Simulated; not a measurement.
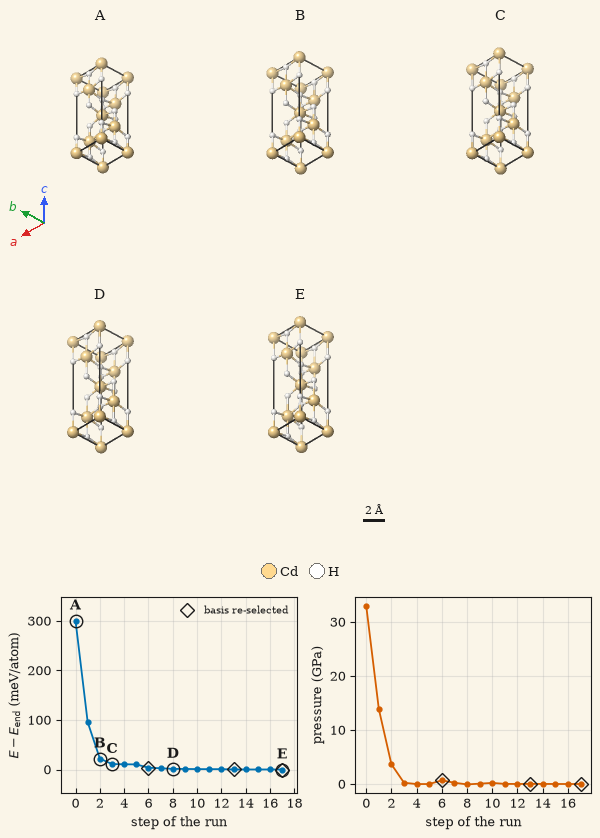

Frames of a relaxation of crystalline CdH2 (built on the anatase type), marked on the history of the run. The picture is a ball-and-stick view of the conventional cell (2 times the calculation's cell), seen from a free direction. Lengths and directions refer to the drawn axes.

Method: DFT, PBEsol, plane waves, PAW.

Input file:
```yaml
crystal:
  lattice:
    - [-1.76868539, 1.76868539, 4.4394003289]
    - [1.76868539, -1.76868539, 4.4394003289]
    - [1.76868539, 1.76868539, -4.4394003289]
  atoms:
    - { symbol: Cd, position: [0.75, 0.25, 0.5] }
    - { symbol: Cd, position: [0.0, 0.0, 0.0] }
    - { symbol: H, position: [0.542, 0.042, 0.5] }
    - { symbol: H, position: [0.792, 0.792, 0.0] }
    - { symbol: H, position: [0.208, 0.208, 0.0] }
    - { symbol: H, position: [0.958, 0.458, 0.5] }
kpoints:
  mp_grid: { grid: [8, 8, 8] }
hamiltonian:
  xc: pbesol
scf:
  occupations: { method: fermi_dirac, width: 0.03 }
relax:
  f_tol: 0.01
  cell: {}
  max_steps: 120
```

Launched with:
```bash
dft run input.yaml --threads 2 --pin off --max-ram 2211MiB --backend cpu --events-out ev --progress --plain --runs-dir out
```

What happens along the run?

Answer. The largest moves relative to the cell, 0.061 Å, are those of H3, H4, H5 and H6. H4 goes along −c. Cd stays in place. Cell: a = b 3.537 → 3.724 Å (+5.3 %), c 8.879 → 11.205 Å (+26.2 %). Volume +39.8 %. Among the contacts that change: Cd1–H3 1.847 → 2.392 Å, Cd1–Cd2 2.838 → 3.363 Å, Cd1–H4 1.808 → 1.906 Å. The space group stays I4_1/amd (No. 141). Over 14 accepted moves (17 points after the start) the energy falls by 301 meV per atom. The largest force component goes from 1.1 to under 0.0001 eV/Å. Pressure: 33.01 GPa at the start and 0.00 GPa at the end. The SCF was repeated 3 times at an unchanged geometry on a basis and grid sized afresh for the cell, which shifted the energy by 6.7 meV per atom at most. The run took 2.1 min on 2 threads of Intel(R) Xeon(R) Processor @ 2.50GHz (Skylake/Cascade Lake) (shared host), peak memory 0.43 GiB. Energy changes below include the shifts from bases selected anew. From step 0 to 2: H atoms move most (0.15 Å), volume +25.2 %, energy −279 meV per atom. From step 2 to 3: volume +5.3 %, energy −11.2 meV per atom. From step 3 to 8: H atoms move most (0.08 Å), volume +4.3 %, energy −9.7 meV per atom. From step 8 to 17: H atoms move most (0.05 Å), volume +1.6 %, energy −1.3 meV per atom.
